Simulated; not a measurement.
## Electronic structure of In2GaP3 in real space

```cif
data_structure
_symmetry_space_group_name_H-M 'P 1'
_symmetry_Int_Tables_number 1
_cell_length_a 4.0706
_cell_length_b 4.0706
_cell_length_c 9.9997
_cell_angle_alpha 90.000
_cell_angle_beta 90.000
_cell_angle_gamma 120.000
_cell_volume 143.49
loop_
_atom_site_label
_atom_site_type_symbol
_atom_site_fract_x
_atom_site_fract_y
_atom_site_fract_z
_atom_site_occupancy
Ga1 Ga 0.00000 0.00000 0.00091 1
In1 In 0.66667 0.33333 0.67367 1
In2 In 0.33333 0.66667 0.32749 1
P1 P 0.66667 0.33333 0.92956 1
P2 P 0.33333 0.66667 0.58186 1
P3 P 0.00000 0.00000 0.23652 1
```

Space group P3m1; started from the ordered alloy on zincblende lattice prototype, which need not be the ambient phase.

The calculation used an electronic-structure code, DFT, HSE06, plane waves, PAW.

The density is the valence pseudo-density of a PAW calculation; it isn't the true density close to the nuclei.

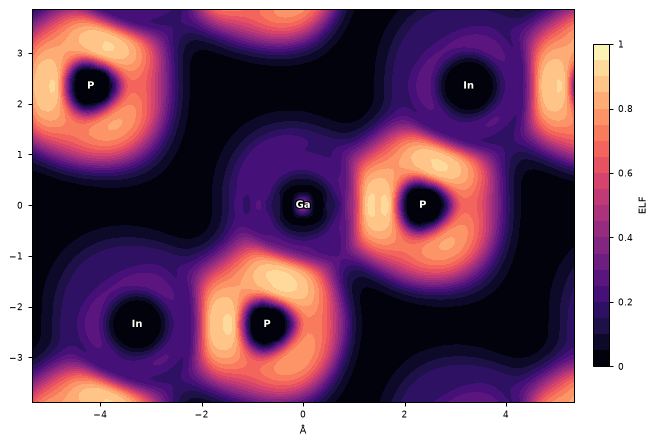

Figure 1. Electron localisation function on the (110) plane of the conventional cell.

What do the fields say about this system?

- The section cuts through Ga, In and P sites.
- Ga–P (2.36 Å): the ELF peaks at about 0.90 between the atoms, as expected for localised, covalent bonding.
- In–P (2.52 Å): the ELF peaks at about 0.90 in the valence shell of P, 0.8 Å from its nucleus, and is about 0.55 at the midpoint.
- Ga–P (2.46 Å): the ELF peaks at about 0.90 between the atoms (a shared electron pair).

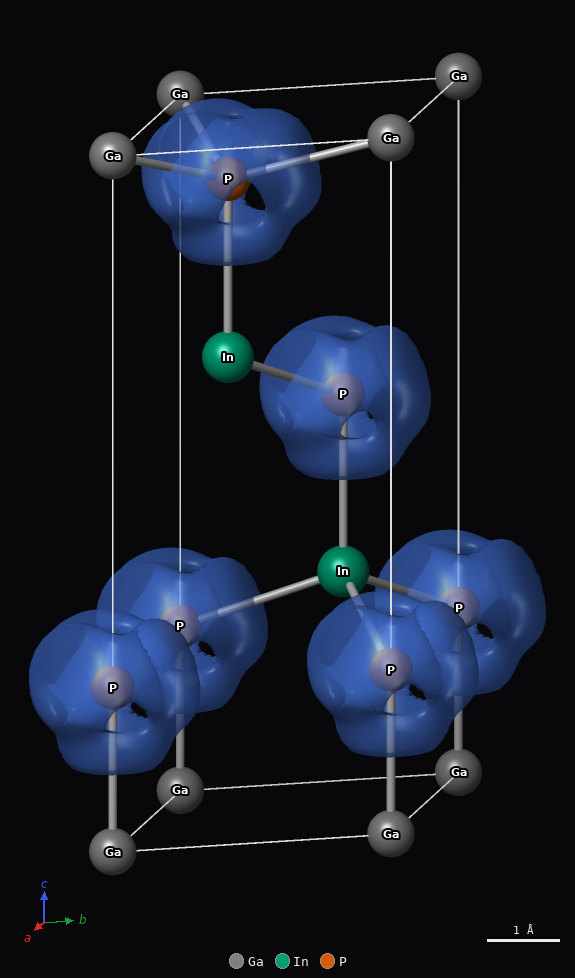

Figure 2. Isosurface of the electron localisation function at 0.75 (blue), seen slightly off an axis. Core shells and regions of very low density are left out. Sticks mark near contacts.

Identify the bonds, lone pairs and shells in this picture.

At this value the surface marks out two regions on P in which the atom's valence shell and bonds are merged and one region wrapped around P (its valence shell), counted in one cell of 6 atoms. Any copies at cell faces, edges or corners count once.

Does the calculation make it a metal, or give it a gap?

It is gapped, with a Kohn–Sham gap of 1.3 eV at the computed k-points (the band edges may lie off the mesh, which would make the gap smaller).

Cost: the HSE06 single point behind this (6 atoms in its input) needed 1.8 min of wall time on 4 threads of Arm Neoverse V2, with a peak memory of 2.7 GiB. The command was `dft run input.yaml --threads 4 --pin off --max-ram 6451MiB --backend cpu --events-out ev --progress --plain --runs-dir out`. The host was shared, so the time is rough. The program was a development build.
